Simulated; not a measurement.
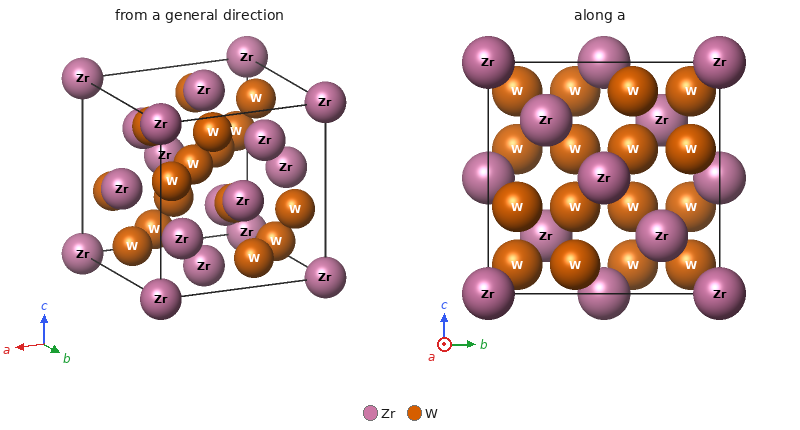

Drawn in the spheres-only manner and seen from a general direction and along the a axis. The edges of the conventional unit cell are marked.

What composition does the cell have?

ZrW2. The cell holds 8 Zr, 16 W, counting shared atoms by their share.

What are the crystal system and the lattice centring?

Face-centred cubic.

Which textbook structure type do you recognise?

Cubic Laves phase (C15, MgCu₂ type).

The structure comes from a structure based on an entry of the Crystallography Open Database. What is shown is the relaxed result from DFT PBE, scalar-relativistic, plane waves, PAW.

Cost: the PBE cell relaxation behind this (6 atoms in its input) needed 79 s of wall time on one thread of Arm Neoverse N1, with a peak memory of 0.46 GiB. The host was shared with other jobs. The program was a development build.
